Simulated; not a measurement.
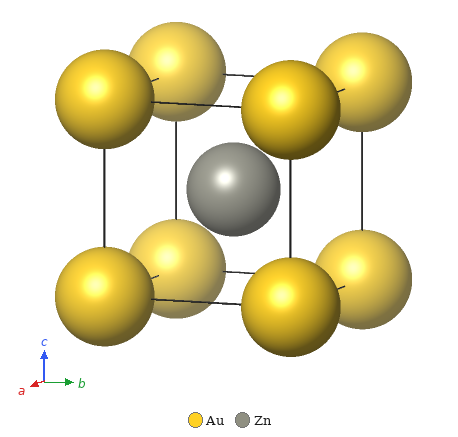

Crystal structure, spheres-only style, seen slightly off an axis. The parallelepiped is the simulation cell.

Electronic-structure method: unnamed code, DFT, PAW plane waves, r2SCAN, spin-orbit. Parameters: a cutoff energy of 500 eV, 8×8×8 k-mesh, Fermi-Dirac smearing of 0.013 eV, no moments seeded, so the run stays non-magnetic, spinor wavefunctions. The pressure of the cell is 20 GPa.

How are the electrons shared out in a Bader analysis?

Answer. Zn +0.64 e; Au -0.64 e.

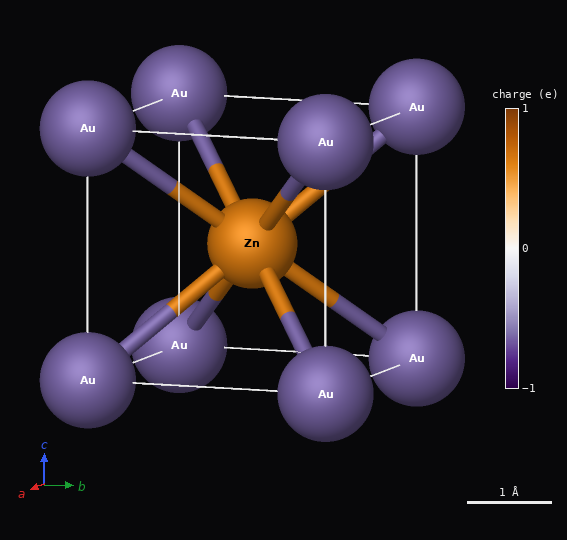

The atoms coloured by those charges.

The structure comes from a generated cell, made by putting these elements into a known structure type (the compound may or may not exist in this form). The geometry was optimised with DFT, PAW plane waves, r2SCAN, spin-orbit.

At this level of theory the cell isn't at rest (compressed, at 20 GPa), so its distances can differ from those at equilibrium, the more so the softer the solid.

Timing: the run behind this (2 atoms in its input) needed 92 s of wall time on 2 threads of Arm Neoverse N1, with a peak memory of 0.58 GiB. The host was shared with other jobs. The program was a development build.
